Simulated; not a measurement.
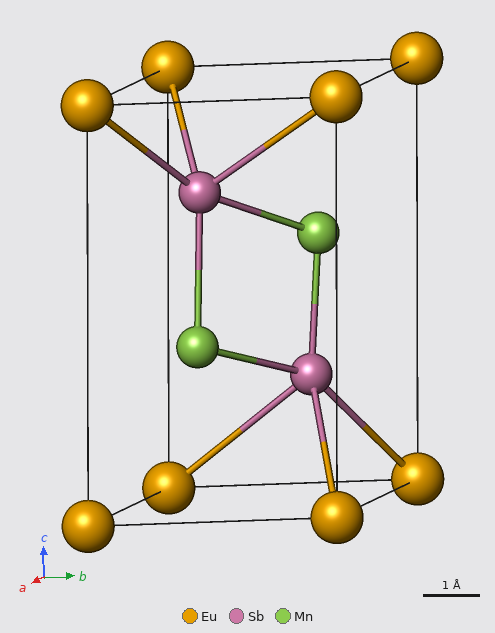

The crystal in a ball-and-stick representation, seen slightly off an axis. Thin lines show the unit cell, with boundary atoms drawn in all their periodic places.

Edges and angles: a = 4.58 Å, b = 4.55 Å, c = 7.65 Å, α = 90.04°, β = 89.59°, γ = 120.07°.

Determine the stoichiometry.

Answer. EuMn2Sb2. The cell holds 1 Eu, 2 Mn, 2 Sb, counting shared atoms by their share.

Is the bonded network molecular, chain-like, layered or three-dimensional?

Answer. The bonds build a three-dimensional framework.

Which higher symmetry does the arrangement come close to?

Answer. It is a distorted form of a primitive hexagonal structure, space group P-3m1 (No. 164) within 0.60 Å: CaAl₂Si₂ type.

The model is a known structure type with the cell strained and the atoms shaken on purpose; its atoms and cell weren't optimised. It went into a calculation with the program.

At this level of theory the cell isn't at rest (force components up to 1.3 eV/Å), so its distances can differ from those at equilibrium, the more so the softer the solid.

Run time: the run behind this (5 atoms in its input) took 4.7 min of wall time on 2 threads (processor not recorded). The program was a development build.
